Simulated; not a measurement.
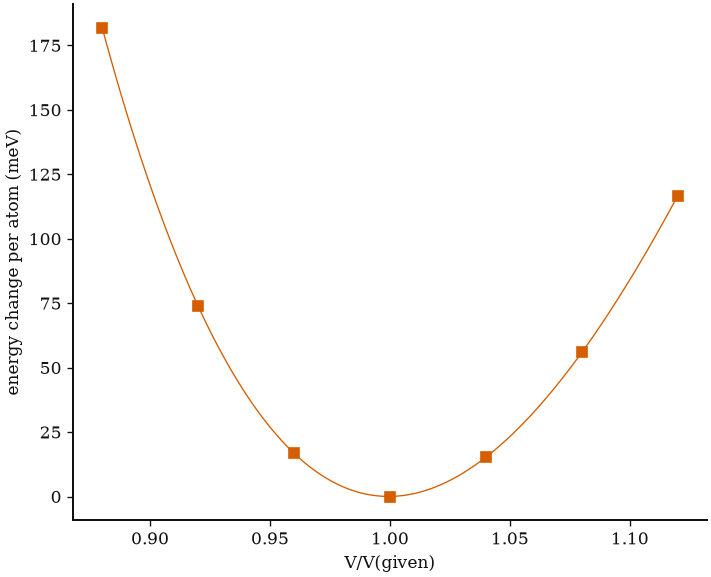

The picture above shows the energy change per atom against V/V(given).

Method: plane-wave DFT, scalar-relativistic PAW made under PBE with cores redone for the functional, no dispersion; the given relaxed cell is scaled uniformly, energy at zero smearing counts from the unscaled cell, pressure at the given Fermi-Dirac smearing is positive in compression. Level: revPBE, no spin polarisation.

### For which of these solids was it computed?
A. Ru, Fd-3m (No. 227), 20.6 Å³/atom
B. Mg, Fm-3m (No. 225), 23.7 Å³/atom
C. Ge, P6_3/mmc (No. 194), 19.7 Å³/atom

A, Ru: energy change per atom from 0 meV to 182 meV, V0 20.54 Å³/atom, B0 156 GPa. The others give: Ge, energy change per atom from 0.00 meV to 65.47 meV, V0 19.77 Å³/atom, B0 55.4 GPa; Mg, energy change per atom from 0.00 meV to 44.48 meV, V0 23.75 Å³/atom, B0 33.8 GPa.

Time and hardware: 21 timed runs behind this (revPBE equation of state) took 1.1 to 2 s of wall time each (median 1.4 s), on 2 threads of Arm Neoverse V1 or Arm Neoverse V2 (where recorded). Some hosts were shared with other jobs. The program was a development build.
